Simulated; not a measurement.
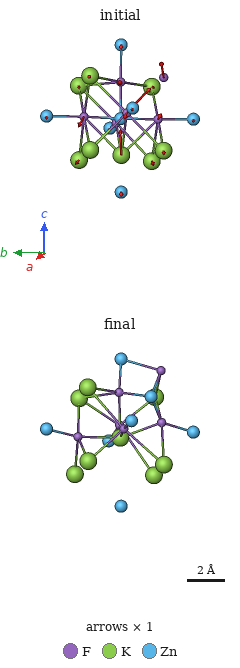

The structure of a defect cell of composition F₂₄K₈Zn₈ before (top) and after (bottom) a relaxation, at one scale. The red arrows give the displacements, at their true length.

A ball-and-stick model of the atoms within 4.2 Å of the atom that moves most (axes of the cell of the calculation (origin shifted)), seen from a free direction.

Computed with DFT, PBEsol, PAW, plane waves.

Input file:
```yaml
crystal:
  lattice:
    - [8.104526, 0.000000, 0.000000]
    - [0.000000, 8.104526, 0.000000]
    - [0.000000, 0.000000, 8.104526]
  atoms:
    - { symbol: F, position: [0.003320, 0.997695, 0.998572] }
    - { symbol: F, position: [0.251836, 0.251796, 0.996435] }
    - { symbol: F, position: [0.251149, 0.750338, 0.003229] }
    - { symbol: F, position: [0.250638, 0.750606, 0.495552] }
    - { symbol: F, position: [0.753657, 0.251748, 0.999116] }
    - { symbol: F, position: [0.750720, 0.250117, 0.499750] }
    - { symbol: F, position: [0.753500, 0.752714, 0.000629] }
    - { symbol: F, position: [0.751795, 0.750914, 0.499660] }
    - { symbol: F, position: [0.000515, 0.249126, 0.248208] }
    - { symbol: F, position: [0.999038, 0.250086, 0.752189] }
    - { symbol: F, position: [0.997704, 0.745369, 0.252375] }
    - { symbol: F, position: [0.997693, 0.744362, 0.752726] }
    - { symbol: F, position: [0.501576, 0.251426, 0.244869] }
    - { symbol: F, position: [0.495818, 0.245182, 0.751300] }
    - { symbol: F, position: [0.498715, 0.752033, 0.248223] }
    - { symbol: F, position: [0.499935, 0.749053, 0.749074] }
    - { symbol: F, position: [0.247793, 0.004651, 0.247106] }
    - { symbol: F, position: [0.248834, 0.998367, 0.748482] }
    - { symbol: F, position: [0.252497, 0.497564, 0.250131] }
    - { symbol: F, position: [0.251971, 0.502117, 0.756090] }
    - { symbol: F, position: [0.747971, 0.000792, 0.252632] }
    - { symbol: F, position: [0.749413, 0.997492, 0.747151] }
    - { symbol: F, position: [0.754989, 0.500825, 0.250337] }
    - { symbol: F, position: [0.749691, 0.499544, 0.749633] }
    - { symbol: K, position: [0.000976, 0.998955, 0.501516] }
    - { symbol: K, position: [0.005419, 0.498721, 0.999761] }
    - { symbol: K, position: [0.001477, 0.498082, 0.495719] }
    - { symbol: K, position: [0.498488, 0.002203, 0.003835] }
    - { symbol: K, position: [0.502553, 0.001305, 0.498804] }
    - { symbol: K, position: [0.502388, 0.498739, 0.000239] }
    - { symbol: K, position: [0.496005, 0.497646, 0.494924] }
    - { symbol: K, position: [0.250224, 0.248108, 0.500240] }
    - { symbol: Zn, position: [0.254412, 0.248593, 0.249427] }
    - { symbol: Zn, position: [0.248974, 0.252433, 0.747505] }
    - { symbol: Zn, position: [0.252058, 0.752982, 0.247416] }
    - { symbol: Zn, position: [0.252069, 0.756598, 0.754533] }
    - { symbol: Zn, position: [0.745895, 0.249218, 0.248229] }
    - { symbol: Zn, position: [0.754957, 0.247425, 0.751828] }
    - { symbol: Zn, position: [0.748321, 0.749606, 0.250123] }
    - { symbol: Zn, position: [0.747883, 0.750809, 0.751300] }
  symmetry: { detect: false }
kpoints:
  mp_grid: { grid: [1, 1, 1], shift: [0.25, 0.25, 0.25] }
hamiltonian:
  xc: pbesol
scf:
  occupations: { method: fermi_dirac, width: 0.01 }
relax:
  f_tol: 0.03
  max_steps: 80
  escape_saddle: false
  adjacent_minimum: "off"
output:
  forces: true
  eigenvalues: true
  populations: true
```

Command:
```bash
dft run in.yaml --threads 8 --pin off --max-ram 13300MiB --runs-dir r --events-out ev --progress --plain
```

Q: Describe what moved and what it gained.

A: Zn34 moves most: 2.73 Å roughly along [−1 −1 1]. Largest moves by element: Zn 2.73 Å, F 1.77 Å, K 1.52 Å. The cell doesn't change. Some distances before and after: F20–Zn34 2.025 → 4.742 Å, F14–Zn34 2.002 → 4.509 Å, K32–Zn33 2.033 → 3.850 Å, F2–K32 4.022 → 2.516 Å. New near contacts form: F1–K25 (4.08 → 3.04 Å), F1–K28 (4.01 → 2.98 Å), F1–Zn34 (3.52 → 2.03 Å), F2–K32 (4.02 → 2.52 Å). Near contacts open: F14–Zn34 (2.00 → 4.51 Å), F20–Zn34 (2.02 → 4.74 Å). Bond angles that change, for instance: Zn33–F2–Zn34 179.4° → 103.4°, K30–F2–Zn34 91.0° → 164.0°, Zn34–F18–Zn36 178.5° → 133.0°. After 23 geometry steps the energy has fallen by 11.671 eV per cell of the calculation. The largest force component goes from 9 to 0.0075 eV/Å. The run took 89 s on 8 threads of AMD EPYC 7R43 64-Core Processor, peak memory 1.1 GiB.

Limits of the set-up: the periodic images lie only 8.1 Å apart, so the values are limited by the cell's size.
